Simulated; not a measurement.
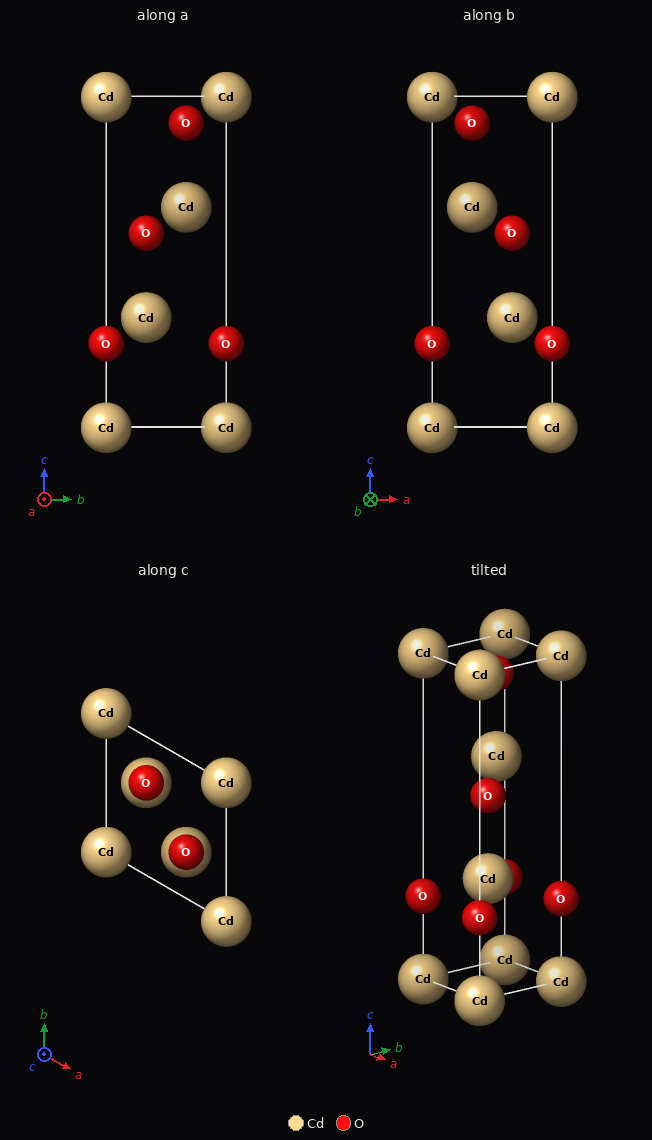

A spheres-only rendering, viewed along the a axis, along the b axis, along the c axis and slightly off an axis. The box is the conventional unit cell; atoms on or close to its faces, edges and corners are drawn wherever they repeat.

Lattice parameters: a = 3.6298 Å, b = 3.6298 Å, c = 8.6549 Å, α = 90.000°, β = 90.000°, γ = 120.000°.

Question: Set out the cell and atoms as a CIF with its space group and independent sites, with free fractional coordinates to two decimals.

Answer:
```cif
data_structure
_symmetry_space_group_name_H-M 'R 3 m :H'
_symmetry_Int_Tables_number 160
_cell_length_a 3.6298
_cell_length_b 3.6298
_cell_length_c 8.6549
_cell_angle_alpha 90.000
_cell_angle_beta 90.000
_cell_angle_gamma 120.000
_cell_volume 98.75
loop_
_atom_site_label
_atom_site_type_symbol
_atom_site_symmetry_multiplicity
_atom_site_Wyckoff_symbol
_atom_site_fract_x
_atom_site_fract_y
_atom_site_fract_z
_atom_site_occupancy
Cd1 Cd 3 a 0.3333 0.6667 0.66 1
O1 O 3 a 0.3333 0.6667 0.92 1
```

The model was built from a structure type filled with these elements by a generator (whether the compound takes this form wasn't checked). The cell was then strained or its atoms displaced on purpose. A calculation with the program used it as input.

Cost: the HSE06 single point behind this (2 atoms in its input) took 16 s of wall time on 4 threads (processor not recorded). The program was a development build.
